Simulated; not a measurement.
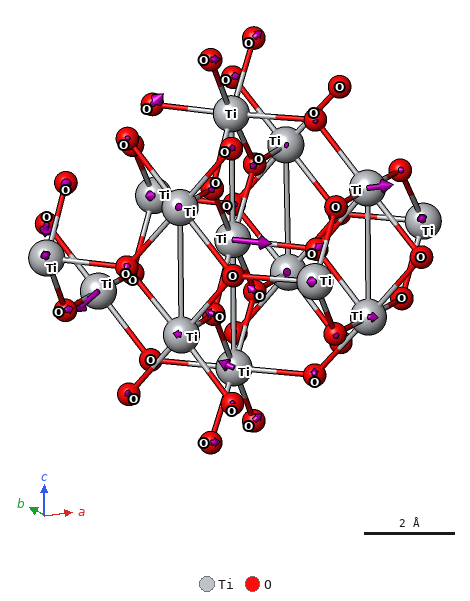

This is a relaxation of a defect cell of composition Ti23O47. The starting structure is drawn; purple arrows show the displacements, 3 times their true length.

Style: ball-and-stick. Shown: the atoms within 5.0 Å of the atom that moves most (axes of the cell of the calculation (origin shifted)), slightly off an axis.

Theory: DFT, PBEsol, PAW, plane waves. (plane-wave cutoff 420 eV; k-point mesh 1 × 1 × 1; mesh shifted by (0.25, 0.25, 0.25); collinear spin; atoms relaxed in a fixed cell; force threshold 0.03 eV/Å; at most 80 steps)

Atoms of which element are displaced furthest, and by how much?

Answer. Titanium: up to 0.32 Å, against 0.19 Å for oxygen.

What did the optimiser do to the structure, and how much energy did it gain?

Answer. The largest move is that of a Ti atom, 0.32 Å along [1 −1 0]. Largest moves by element: Ti 0.32 Å, O 0.19 Å. The cell stays as it was. Some distances before and after: O–Ti 2.027 → 1.755 Å, O–Ti 1.999 → 1.864 Å, O–Ti 1.958 → 2.080 Å, O–Ti 1.911 → 1.791 Å. Among the angles between lasting bonds that change: Ti–O–Ti 127.9° → 133.2°, Ti–O–Ti 100.2° → 96.6°, Ti–O–Ti 131.9° → 128.8°. The energy falls by 3.585 eV per cell of the calculation in 7 accepted moves (9 points after the start). The largest force component goes from 3 to 0.015 eV/Å. The line search rejected the trial steps at points 3, 8 of the run, counted from 0. The program noted that the starting moments weren't kept.

Run time: the PBEsol relaxation behind this (70 atoms in its input) took 23 s of wall time on one NVIDIA GB300 GPU, with 8 threads of Arm Neoverse V2. The command was `dft run in.yaml --threads 8 --pin off --max-ram 118750MiB --runs-dir r --events-out ev --progress --plain --backend cuda --devices 0,`. The host was shared with other jobs. The program was a development build.
